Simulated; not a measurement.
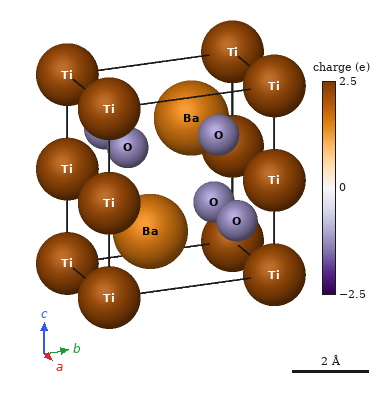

Structure drawing (spheres-only), viewed slightly off an axis. One simulation cell is framed, with atoms on its boundary repeated. The atoms of this BaTiO$_{3}$ cell are coloured by their Bader charge.

Level of theory and settings: unnamed code, DFT, PAW plane waves, r2SCAN, plane-wave cutoff 500 eV, 5×5×5 k-mesh, Fermi-Dirac smearing of 0.1 eV, no spin polarisation.

### What charges do the elements carry?

Most positive: Ti; most negative: O. Charges: about Ba +1.6 e; Ti +2.2 e; O -1.3 e.

The structure comes from a generated cell, made by putting these elements into a known structure type (the compound may or may not exist in this form). The structure drawn was relaxed with DFT, PAW plane waves, r2SCAN.

The run behind this (10 atoms in its input) took 93 s of wall time on 2 threads of Arm Neoverse V1. The host was shared, and the program was a development build.
